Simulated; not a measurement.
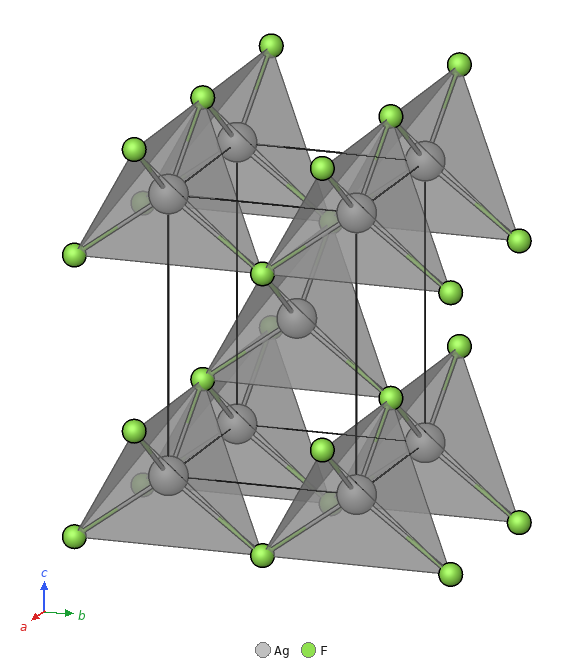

The figure gives a polyhedral picture of the atoms, viewed slightly off an axis. Thin lines show the conventional unit cell, with boundary atoms drawn in all their periodic places. Some neighbours outside the box are added.

AgF, space group I-4m2 (No. 119), a = 3.782 Å, b = 3.782 Å, c = 5.534 Å, α = 90.00°, β = 90.00°, γ = 90.00°. Origin of the cell: a structure type filled with these elements by a generator (whether the compound takes this form wasn't checked). The cell was then strained or its atoms displaced on purpose. The program was used for an electronic-structure calculation on it.

This one geometry was computed with an electronic-structure code (DFT, plane waves, PAW) at three levels of theory: r2SCAN, HSE06 and PBE. It was relaxed with r2SCAN and then strained.

Q: Which level gives the highest pressure at this volume, and what does that say about its equilibrium volume?

A: Highest: PBE (1.3 GPa), which points to the largest equilibrium volume. Lowest, with the smallest volume: r2SCAN (-1.6 GPa). Levels within 0.5 GPa of each other can't be told apart.

Q: How does the band gap change with the level of theory?

A: PBE: a gap of 0.15 eV, direct; r2SCAN: a gap of 0.50 eV, direct; HSE06: a gap of 1.98 eV, direct.

Q: Collect the results in a table.

A:
| level | cutoff (eV) | k-mesh of the run's cell | gap (eV) | pressure (GPa) |
| --- | --- | --- | --- | --- |
| r2SCAN | 500 | 8×8×8 | 0.50 | -1.6 |
| HSE06 | 420 | 6×6×6 | 1.98 | 0.7 |
| PBE | 420 | 8×8×8 | 0.15 | 1.3 |

Gaps are taken on the k-mesh, the band path or extra points of each run.

Wall time of the runs with 2 atoms in the input: PBE single point, 1.3 s; r2SCAN single point, 3.1 s; HSE06 single point, 24 s. They ran on 4 threads (processor not recorded). This isn't a like-for-like benchmark. The program was a development build.
